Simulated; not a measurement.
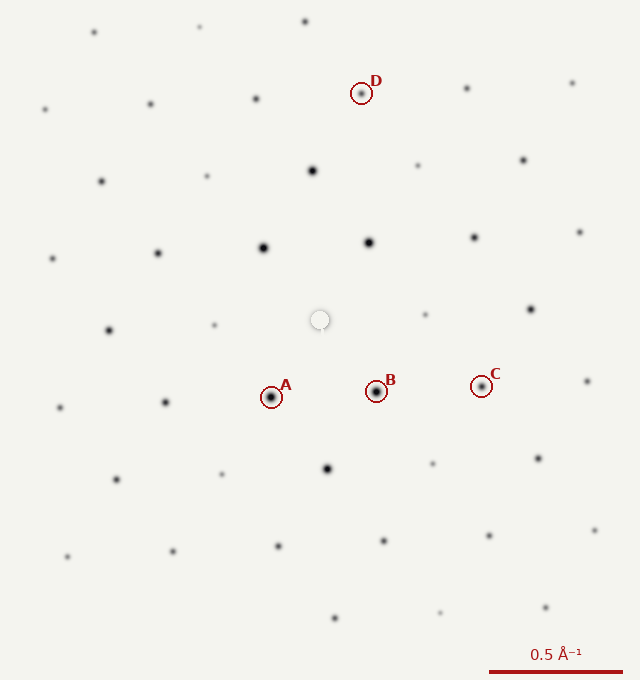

Simulated selected-area electron diffraction pattern (80 kV, kinematic approximation, thin crystal, B = 0.5 Å² for all atoms). The zone axis points towards the electron source and the pattern is seen from the source side.

Crystal: NiP, space group F-43m (No. 216), a = 5.037 Å. Structure: the geometry relaxed with DFT, PAW plane waves, pbe+U; the starting structure was generated, so it need not be a known form of this composition.

```
Ni P
1.0
     5.03745    0.00000    0.00000
     0.00000    5.03745    0.00000
     0.00000    0.00000    5.03745
Ni P
4 4
Direct
  0.00000 0.00000 0.00000
  0.00000 0.50000 0.50000
  0.50000 0.00000 0.50000
  0.50000 0.50000 0.00000
  0.25000 0.25000 0.75000
  0.25000 0.75000 0.25000
  0.75000 0.25000 0.25000
  0.75000 0.75000 0.75000
```

Spot A is indexed -1 1 -1 and spot B -1 1 1.

**What are the indices of the remaining marked spots?**

C = −A + 2B = -1 1 3 (d = 1.519 Å). D = −2A − B = 3 -3 1 (d = 1.156 Å).

**Give [uvw].**

The cross product of A and B is parallel to [110]; every spot obeys hu + kv + lw = 0.

**What are the spacings of A and B and the angle between them?**

d(A) = 2.908 Å, d(B) = 2.908 Å, and the angle is 70.5°.

Timing: the run behind this (2 atoms in its input) took 34 s of wall time on 2 threads of Arm Neoverse V2, with a peak memory of 0.35 GiB. The command was `dft run input.yaml --threads 2 --pin off --max-ram 4096MiB --backend cpu --events-out ev --progress --plain --runs-dir out`. The host was shared, and the program was a development build.
